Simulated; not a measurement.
Cell and atoms:

```cif
data_structure
_symmetry_space_group_name_H-M 'P 1'
_symmetry_Int_Tables_number 1
_cell_length_a 4.9345
_cell_length_b 4.9345
_cell_length_c 4.9345
_cell_angle_alpha 90.000
_cell_angle_beta 90.000
_cell_angle_gamma 90.000
_cell_volume 120.15
loop_
_atom_site_label
_atom_site_type_symbol
_atom_site_fract_x
_atom_site_fract_y
_atom_site_fract_z
_atom_site_occupancy
Ba1 Ba 0.00000 0.00000 0.00000 1
Ba2 Ba 0.50000 0.50000 0.50000 1
```

Interpret the file: composition, symmetry and coordination.

The element is barium. The atoms follow space group Im-3m (No. 229); the Bravais lattice is body-centred cubic. Prototype: body-centred cubic (W type). The cell holds two atoms. The neighbours of Ba are eight Ba in a cubic arrangement at 4.27 Å. The bonds build a three-dimensional framework.

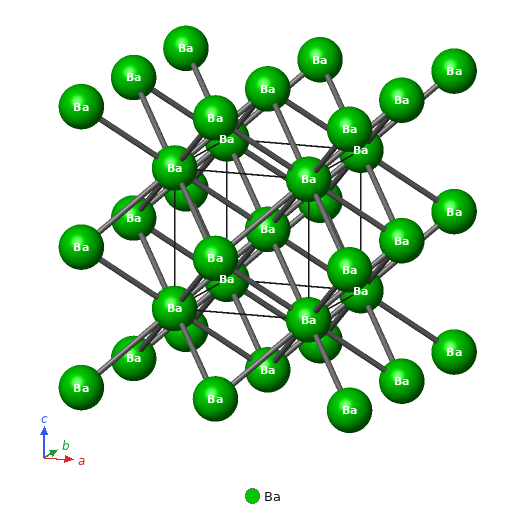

Ball-and-stick drawing of the structure, looking slightly off an axis. The outline marks the conventional unit cell. Every bond is drawn to its end, so some atoms lie outside the box.

Origin of the cell: a structure based on an entry of the Crystallography Open Database. Earlier steps of the study may have refined or changed the cell and positions. It was run through an electronic-structure code as a DFT input.

The r2SCAN equation of state behind this took 11 s on one thread (processor not recorded). The program was a development build.
